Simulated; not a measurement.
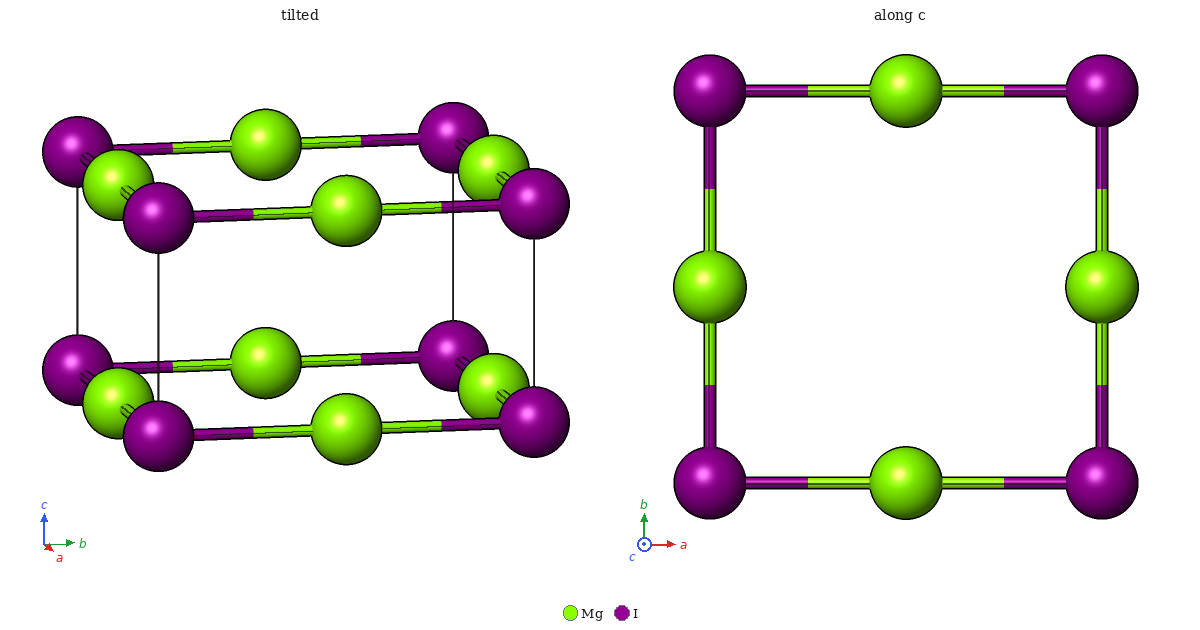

The image is a ball-and-stick drawing of a crystal, viewed slightly off an axis and along the c axis. The wireframe shows the conventional unit cell. Cell: a = 6.22 Å, b = 6.22 Å, c = 3.59 Å, α = 90.00°, β = 90.00°, γ = 90.00°.

The structure was taken from a random cell made by a generator, so it need not be a real form of the compound. Earlier steps of the study may have refined or changed the cell and positions. It was run through an electronic-structure code as a DFT input.

What can be read from this drawing?

Answer. It has the composition Mg$_{2}$I. Space group P4/mmm (No. 123), lattice primitive tetragonal. Counting shared atoms by their share gives 2 Mg, 1 I, or 3 atoms. The Mg atoms are each bonded to two I in a linear arrangement at about 3.1 Å. Each I atom has four Mg in a square planar arrangement at about 3.1 Å around it. The contacts within bonding distance build Mg2I layers parallel to (001).

All computed values are from the program, DFT PBE, scalar-relativistic, plane waves, PAW. Settings: wavefunction cutoff 420 eV, the zone sampled with 8×8×12 points, Gaussian smearing of 0.1 eV, no spin polarisation.

What is the band gap, if any?

Answer. No gap: in this calculation bands cross the Fermi level.

What does a Bader analysis give?

Answer. Mg +0.53 e; I -1.06 e.

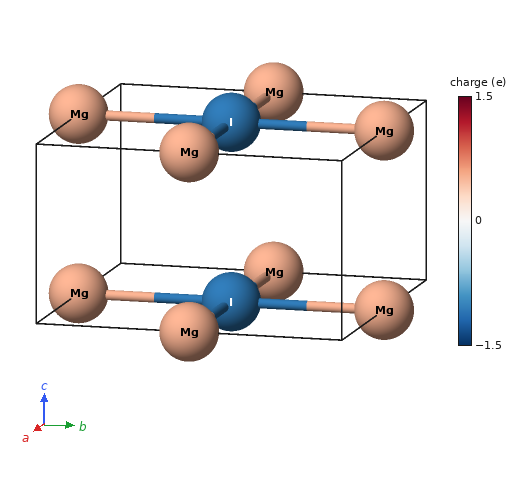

The atoms coloured by those charges. The run's cell of 3 atoms is drawn, so axes and origin can differ from the first picture.

Does the calculation find this structure at rest?

Answer. Yes. All forces vanish to within 0.01 eV/Å. The pressure is 0.0 GPa, close to zero.

Cost: the PBE single point behind this (3 atoms in its input) took 43 s on one thread of Intel Xeon 6975P-C (Granite Rapids), with a peak memory of 0.82 GiB. The command was `dft run input.yaml --threads 1 --pin off --max-ram 2048MiB --backend cpu --events-out ev --progress --plain --runs-dir out`. The host was shared with other jobs. The program was a development build.
